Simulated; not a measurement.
## What a change does: single-point calculation on SiO₂

System: SiO₂ (R-3m, 3 atoms in the cell).
Method of run A: DFT, PBE, dispersion d3bj, plane waves, PAW, no spin polarisation.

The structure was made by a generator, so it may or may not be a known phase. Text and figures count atoms from 1; the logs count them from 0 in places.

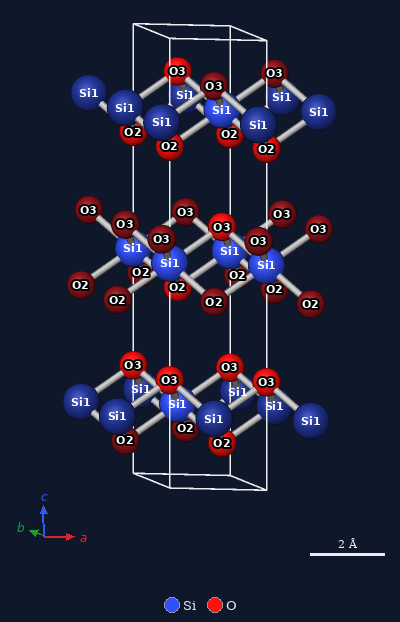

**Figure 1.** The structure (ball-and-stick view of the cell 3 times as large as that of the calculation, set on its symmetry axes, seen slightly off an axis; neighbours outside the cell are drawn fainter; atoms are numbered from 1 in the order of the input).

**Input file, run A**
```yaml
crystal:
  lattice:
    - [1.3268872966, 0.7660787379, 4.1252232812]
    - [-1.3268872966, 0.7660787379, 4.1252232812]
    - [0.0, -1.5321574757, 4.1252232812]
  atoms:
    - { symbol: Si, position: [0.5, 0.5, 0.5] }
    - { symbol: O, position: [0.7597561639, 0.7597561639, 0.7597561639] }
    - { symbol: O, position: [0.2402438361, 0.2402438361, 0.2402438361] }
basis:
  ecutwfc: 420
  ecutrho_ratio: 4
kpoints:
  mp_grid: { grid: [12, 12, 12] }
hamiltonian:
  xc: pbe
  dispersion: d3bj
scf:
  occupations: { method: gaussian, width: 0.02 }
output:
  forces: true
  eigenvalues: true
  stress: true
```

Launched with:
```bash
dft run input.yaml --threads 1 --pin off --max-ram 2560MiB --backend cpu --events-out ev --progress --plain --runs-dir out
```

Hardware: 1 thread of AMD EPYC (Zen 3), 64 GiB of memory available, shared host.

**Output, shortened to warnings, some set-up lines, iterations and results (run A)**
```
Basis set: ecut = 420 eV, 505 PW (Γ), FFT grids on a1−a3, a2−a3, a3, exchange–correlation on 36×36×60 points (8 copies of the dense FFT grid, shifted against one another)
Symmetry: 12 space group operations
k-points: 189 of 1728
Initial density: superposition of atomic densities (neutral atoms: chi_scale 0, normalization atom), corrected by the library's trained network
[...]
SCF iter   1: F=—  HF=-1773.582489 eV  |F-HF|=—  |Δ(HF+E_count)|=         —  Δρ=3.10e-3  dr2=1.10e-3  ethr=1.77e-3  ⟨swp⟩=6.4  Hψ=16306  notcnv=0
SCF iter   2: F=—  HF=-1773.583021 eV  |F-HF|=—  |Δ(HF+E_count)|=   5.32e-4  Δρ=1.42e-3  dr2=1.42e-4  ethr=6.86e-6  ⟨swp⟩=2.1  Hψ=5988  notcnv=0
SCF iter   3: F=—  HF=-1773.583173 eV  |F-HF|=—  |Δ(HF+E_count)|=   1.52e-4  Δρ=5.47e-4  dr2=2.48e-5  ethr=8.88e-7  ⟨swp⟩=2.6  Hψ=3871  notcnv=0
SCF iter   4: F=—  HF=-1773.583232 eV  |F-HF|=—  |Δ(HF+E_count)|=   5.90e-5  Δρ=6.37e-5  dr2=9.75e-7  ethr=1.55e-7  ⟨swp⟩=2.3  Hψ=3808  notcnv=0
SCF iter   5: F=—  HF=-1773.583232 eV  |F-HF|=—  |Δ(HF+E_count)|=   2.49e-8  Δρ=2.40e-5  dr2=2.37e-7  ethr=6.10e-9  ⟨swp⟩=2.3  Hψ=3724  notcnv=0
SCF iter   6: F=-1773.583231 eV  HF=-1773.583232 eV  |F-HF|=1.53e-8  |Δ(HF+E_count)|=   6.34e-8  Δρ=7.73e-6  dr2=2.18e-8  ethr=6.25e-10  ⟨swp⟩=5.3  Hψ=8966  notcnv=0
SCF 1 converged in 6 iterations: F = -1773.583231 eV  dr2 = 2.18e-8
SCF converged after 6 iterations
Free energy (F): -1773.583231 eV
Harris-Foulkes:  -1773.583232 eV  (|F-HF|=1.53e-8)
Internal energy: -1773.583231 eV  (E = F + TS)
E sigma→0 (E₀):  -1773.583231 eV
Fermi energy:    11.637466 eV
--- Per-component energies (eV) ---
  E_band       = 10.219807
  E_kinetic    = 408.327022
  E_local      = -705.871788  (includes V_loc(G=0)·N_el)
  E_nonlocal   = 118.550785
  E_hartree    = 252.925515
  E_xc         = -206.925987
  E_vxc        = -240.958388  (∫ρ·V_xc dr)
  E_paw        = -830.349642  (= ΣΔE_a)
  E_vpaw       = -75.684222  (= ΣTr[D̂ρ^β])
  E_aug_tail   = 0.005060  (compensation charges beyond the density's cutoff)
  E_ewald      = -809.593299
  E_disp       = -0.650899  (pairwise vdW)
  E_smearing   = -0.000000  (= −TS)
  E_closure    = -0.000000  (closes the sum)
  Σ components = -1773.583231   (vs F -1773.583231, Δ=0.00e0)
--- Forces (eV/Å), atoms counted from 1 ---
  atom   1  Si    -0.00000000     0.00000000     0.00000000
  atom   2  O      0.00000000    -0.00000000    -0.00621429
  atom   3  O      0.00000000     0.00000000     0.00621429
  max |Σ_I F_I| component: 9.86e-32 eV/Å
--- Stress (GPa, compression-positive) ---
       11.358990       0.000000       0.000000
        0.000000      11.358990      -0.000000
        0.000000      -0.000000      11.231426
  P = ⅓ Tr σ = 11.3165 GPa (113.165 kbar)
```

The input of run B differs as follows (lines with − go, lines with + come):
```diff
-    - [1.3268872966, 0.7660787379, 4.1252232812]
-    - [-1.3268872966, 0.7660787379, 4.1252232812]
-    - [0.0, -1.5321574757, 4.1252232812]
+    - [1.3453005379, 0.7767096277, 4.6971178142]
+    - [-1.3453005379, 0.7767096277, 4.6971178142]
+    - [0.0, -1.5534192554, 4.6971178142]
-    - { symbol: O, position: [0.7597561639, 0.7597561639, 0.7597561639] }
-    - { symbol: O, position: [0.2402438361, 0.2402438361, 0.2402438361] }
+    - { symbol: O, position: [0.7683560735, 0.7683560735, 0.7683560735] }
+    - { symbol: O, position: [0.2316439265, 0.2316439265, 0.2316439265] }
-  ecutrho_ratio: 4
+  eigensolver: { kind: davidson }
```

Predict how the results change.

With the same functional and potentials, run B lies 30.4 meV per atom lower (other lines of the input change too). The gap on the mesh goes from 6.43 to 6.18 eV. The pressure goes from 11.32 to −0.92 GPa. The volume per atom goes from 8.39 to 9.82 Å³. The number of SCF iterations is the same. The plane waves at Γ go from 505 to 603. On the same kind of shared host run B took about 1.6 times as long.

**Output, shortened to warnings, some set-up lines, iterations and results (run B)**
```
Basis set: ecut = 420 eV, 603 PW (Γ), FFT grids on a1−a3, a2−a3, a3, exchange–correlation on 36×36×72 points (8 copies of the dense FFT grid, shifted against one another)
Symmetry: 12 space group operations
k-points: 189 of 1728
Initial density: superposition of atomic densities (neutral atoms: chi_scale 0, normalization atom), corrected by the library's trained network
[...]
SCF iter   1: F=—  HF=-1773.674380 eV  |F-HF|=—  |Δ(HF+E_count)|=         —  Δρ=2.57e-3  dr2=2.46e-3  ethr=1.77e-3  ⟨swp⟩=9.1  Hψ=11544  notcnv=0
SCF iter   2: F=—  HF=-1773.674116 eV  |F-HF|=—  |Δ(HF+E_count)|=   2.64e-4  Δρ=1.16e-3  dr2=1.38e-4  ethr=8.48e-7  ⟨swp⟩=2.4  Hψ=11140  notcnv=0  defer=49
SCF iter   3: F=—  HF=-1773.674272 eV  |F-HF|=—  |Δ(HF+E_count)|=   1.56e-4  Δρ=4.63e-4  dr2=1.98e-5  ethr=8.48e-7  ⟨swp⟩=2.0  Hψ=3617  notcnv=0
SCF iter   4: F=—  HF=-1773.674348 eV  |F-HF|=—  |Δ(HF+E_count)|=   7.58e-5  Δρ=4.23e-5  dr2=1.44e-7  ethr=1.23e-7  ⟨swp⟩=3.0  Hψ=4996  notcnv=0
SCF iter   5: F=-1773.674348 eV  HF=-1773.674348 eV  |F-HF|=1.63e-9  |Δ(HF+E_count)|=   1.99e-7  Δρ=8.84e-6  dr2=9.50e-9  ethr=8.99e-10  ⟨swp⟩=3.6  Hψ=4894  notcnv=0
SCF iter   6: F=-1773.674348 eV  HF=-1773.674348 eV  |F-HF|=5.43e-9  |Δ(HF+E_count)|=   7.99e-9  Δρ=5.53e-6  dr2=6.31e-9  ethr=5.94e-11  ⟨swp⟩=4.0  Hψ=5476  notcnv=0
SCF 1 converged in 6 iterations: F = -1773.674348 eV  dr2 = 6.31e-9
  Residual-converged pass: ⟨swp⟩=2.5  Hψ=3527  notcnv=0  max |occ|·‖R‖ = 6.6e-6 eV (tolerance 6.7e-6 eV)  dr2=6.43e-9  dr2_onsite=4.31e-10  max |Δocc| = 0.0e0
SCF converged after 6 iterations
Free energy (F): -1773.674348 eV
Harris-Foulkes:  -1773.674348 eV  (|F-HF|=5.43e-9)
Internal energy: -1773.674348 eV  (E = F + TS)
E sigma→0 (E₀):  -1773.674348 eV
Fermi energy:    8.746084 eV
--- Per-component energies (eV) ---
  E_band       = -25.339104
  E_kinetic    = 404.687945
  E_local      = -891.552035  (includes V_loc(G=0)·N_el)
  E_nonlocal   = 117.931803
  E_hartree    = 329.176388
  E_xc         = -205.928080
  E_vxc        = -239.610369  (∫ρ·V_xc dr)
  E_paw        = -829.871420  (= ΣΔE_a)
  E_vpaw       = -75.155891  (= ΣTr[D̂ρ^β])
  E_aug_tail   = 0.005067  (compensation charges beyond the density's cutoff)
  E_ewald      = -697.578251
  E_disp       = -0.545764  (pairwise vdW)
  E_smearing   = -0.000000  (= −TS)
  E_closure    = -0.000000  (closes the sum)
  Σ components = -1773.674348   (vs F -1773.674348, Δ=0.00e0)
--- Forces (eV/Å), atoms counted from 1 ---
  atom   1  Si    -0.00000000     0.00000000     0.00000000
  atom   2  O      0.00000000     0.00000000     0.00596903
  atom   3  O      0.00000000     0.00000000    -0.00596903
  max |Σ_I F_I| component: 1.31e-31 eV/Å
--- Stress (GPa, compression-positive) ---
       -0.894139       0.000000       0.000000
        0.000000      -0.894139      -0.000000
        0.000000      -0.000000      -0.976848
  P = ⅓ Tr σ = -0.9217 GPa (-9.217 kbar)
```

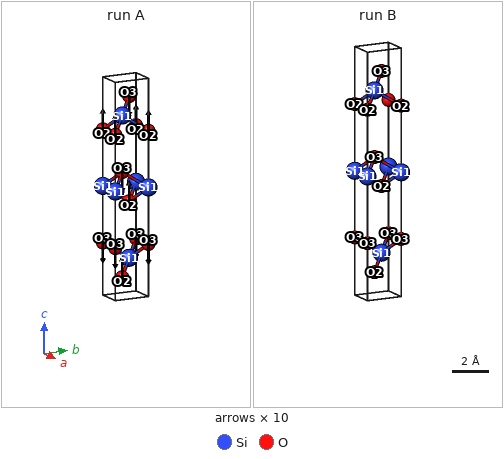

**Figure 2.** The two input geometries at one scale (ball-and-stick view of the cell 3 times as large as that of the calculation, set on its symmetry axes, seen slightly off an axis). The black arrows on the first give the shifts of the atoms relative to the cell, with their mean removed, magnified 10 times. The largest moves relative to the cell, 0.12 Å, are those of O2 and O3. Si stays in place. (The mean shift of all atoms is removed.) The volume changes by +17.0 %, with a = b 2.654 → 2.691 Å (+1.4 %), c 12.376 → 14.091 Å (+13.9 %). Among the contacts that change: Si1–O2 1.782 → 1.803 Å.

**The two runs side by side**

```tsv
quantity	run A	run B
outcome	converged	converged
free energy per atom (eV)	−591.1944	−591.2248
gap on the mesh (eV)	6.43	6.18
pressure (GPa)	11.32	−0.92
volume per atom (Å³)	8.39	9.82
largest force (eV/Å)	0.006	0.006
SCF iterations	6	6
irreducible k-points	189	189
plane waves at Γ	505	603
wall time (shared host)	2.4 s	3.9 s
```

For run A: The cell is under a pressure of 11.3 GPa at this level, so it is not at its equilibrium volume.
